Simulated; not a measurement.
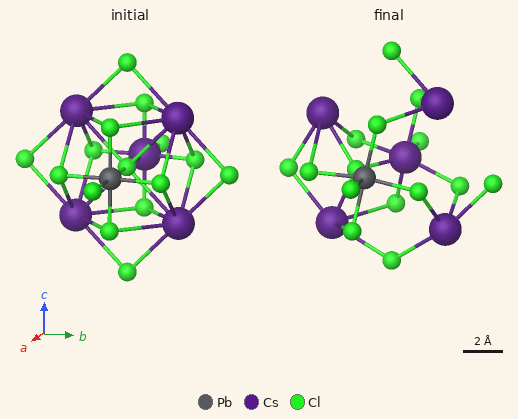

The structure of a defect cell of composition Pb$_{8}$Cs$_{8}$Cl$_{24}$ before (left) and after (right) a relaxation, at one scale.

The picture is a ball-and-stick view of the atoms within 5.8 Å of the atom that moves most (axes of the cell of the calculation (origin shifted)), seen slightly off an axis.

Theory: DFT, PBEsol, PAW, plane waves. (plane-wave cutoff 420 eV; k-point mesh 1 × 1 × 1; mesh shifted by (0.25, 0.25, 0.25); no spin polarisation; atoms relaxed in a fixed cell; force threshold 0.03 eV/Å; at most 80 steps)

**Summarise the run.**

After 29 geometry steps the energy has fallen by 5.661 eV per cell of the calculation. Largest force component: 2.2 eV/Å at the start, 0.014 eV/Å at the end. The largest move is that of a Cl atom, 1.56 Å roughly along [1 −3 0]. By element the largest moves are Cl 1.56 Å, Pb 1.40 Å, Cs 0.80 Å. The cell stays as it was. Among the contacts that change: Cl–Cs 3.972 → 5.771 Å, Cl–Cs 3.979 → 5.703 Å, Cl–Cs 3.994 → 5.643 Å, Cl–Cs 4.015 → 5.492 Å. Near contacts open: Cl–Cs (3.96 → 5.19 Å), Cl–Cs (3.96 → 5.27 Å), Cl–Cs (3.97 → 5.77 Å), Cl–Cs (3.98 → 5.70 Å). Among the angles between lasting bonds that change: Pb–Cl–Cs 178.1° → 117.1°, Cl–Cs–Cl 177.9° → 139.6°, Cl–Cs–Cl 89.9° → 126.4°. Cost: 4.5 min on 7 threads of Arm Neoverse-V2, peak memory 2.2 GiB.
